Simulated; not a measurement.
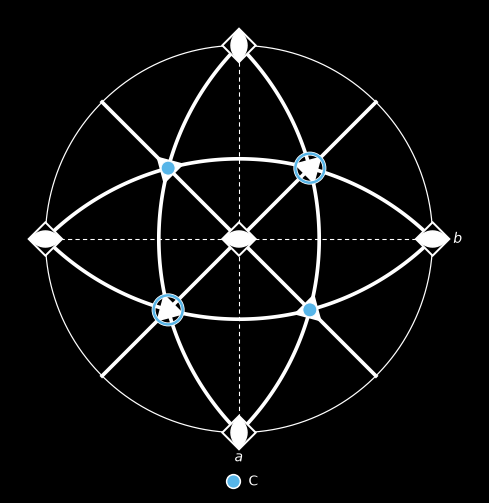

Crystal: C, the end point of a relaxation with DFT, PBE, plane waves, PAW; the starting structure was generated, so it need not be a known form of this composition. Directions from one carbon atom at (0, 0, 1/2) to its bonded neighbours, in stereographic projection down c (filled: above the plane of the page or in it, open: below). Geometry calculated from the standardised cell; symmetry tolerance 0.002 Å.

Neighbours are counted up to 1.76 Å for C. The symmetry elements of the site are drawn in: heavy lines are mirror planes (a heavy rim: a mirror in the plane of the page); lens, triangle, square and hexagon are 2-, 3-, 4- and 6-fold axes, a lens in an open square is −4, a triangle in an open hexagon −6; thin dashed diameters join the ends of axes that lie in the page; a small open circle marks inversion.

```yaml
crystal:
  lattice:
    - [3.57154, 0.00000, 0.00000]
    - [0.00000, 3.57154, 0.00000]
    - [0.00000, 0.00000, 3.57154]
  atoms:
    - { symbol: C, position: [0.00000, 0.00000, 0.50000] }
    - { symbol: C, position: [0.25000, 0.75000, 0.25000] }
    - { symbol: C, position: [0.00000, 0.50000, 0.00000] }
    - { symbol: C, position: [0.25000, 0.25000, 0.75000] }
    - { symbol: C, position: [0.50000, 0.00000, 0.00000] }
    - { symbol: C, position: [0.75000, 0.75000, 0.75000] }
    - { symbol: C, position: [0.50000, 0.50000, 0.50000] }
    - { symbol: C, position: [0.75000, 0.25000, 0.25000] }
```

How many neighbours are there, and at what angles?

4: 4 C at 1.55 Å. Angles between bonds: 109° (6×).

What is the site's symmetry in the crystal?

Point group -43m (Td), order 24: three −4 axes, four threefold axes, six mirror planes. In Fd-3m, No. 227, origin choice 1 this is Wyckoff position 8b.

The PBE relaxation behind this (2 atoms in its input) took 7 s of wall time on 4 threads of Intel Xeon Platinum 8259CL (Skylake/Cascade Lake), with a peak memory of 0.33 GiB. Launch command: `dft run input.yaml --threads 4 --pin off --max-ram 7372MiB --backend cpu --events-out ev --progress --plain --runs-dir out`. The host was shared, and the program was a development build.
